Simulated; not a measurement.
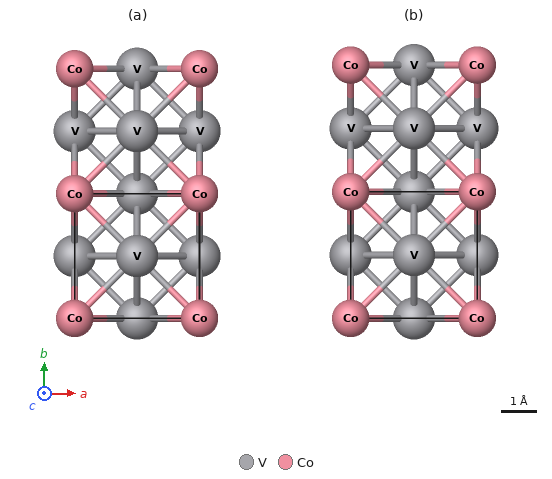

The structure of crystalline V$_{3}$Co (built on the Cu3Au (L1_2)_221 type) (coarse preliminary run) before (left) and after (right) a relaxation, at one scale.

A ball-and-stick model of the cell of the calculation, repeated 1 × 2 × 1 with one cell outlined, seen along the c axis.

Case: Cu3Au (L1_2) type (Pm-3m, No. 221).

Computed with DFT PBE, scalar-relativistic, plane waves, PAW.

The input:
```yaml
crystal:
  lattice:
    - [3.654564013, 0.0, 0.0]
    - [0.0, 3.654564013, 0.0]
    - [0.0, 0.0, 3.654564013]
  atoms:
    - { symbol: V, position: [0.0, 0.5, 0.5] }
    - { symbol: V, position: [0.5, 0.0, 0.5] }
    - { symbol: V, position: [0.5, 0.5, 0.0] }
    - { symbol: Co, position: [0.0, 0.0, 0.0] }
basis:
  ecutwfc: 420
kpoints:
  mp_grid: { grid: [6, 6, 6] }
hamiltonian:
  xc: pbe
scf:
  occupations: { method: gaussian, width: 0.1 }
  lower_state_search: "off"
output:
  forces: true
  stress: true
  eigenvalues: true
relax:
  adjacent_minimum: "off"
  f_tol: 0.04
  max_steps: 70
  cell: { stress_tol: 0.4 }
```

Launched with:
```bash
dft run input.yaml --threads 1 --pin off --max-ram 2560MiB --backend cpu --events-out ev --progress --plain --runs-dir out
```

**Describe what moved and what it gained.**

Over 2 accepted moves (3 points after the start) the energy falls by 62.4 meV per cell of the calculation. All forces vanish by symmetry, so only the cell relaxes. The pressure goes from 9.43 to 0.11 GPa. At 1 point the geometry stayed and the basis and grid were re-selected for the new cell (energy shift of 1.7 meV per cell of the calculation at most each time). No atom moves by more than 0.005 Å relative to the cell. The volume changes by +4.4 %, with a = b = c 3.655 → 3.708 Å (+1.5 %). Some distances before and after: V1–V2 2.584 → 2.622 Å, V1–Co4 2.584 → 2.622 Å. The space group stays Pm-3m (No. 221). Cost: 10 s on 1 thread of Arm Neoverse V1, with other jobs on the host, peak memory 0.34 GiB.
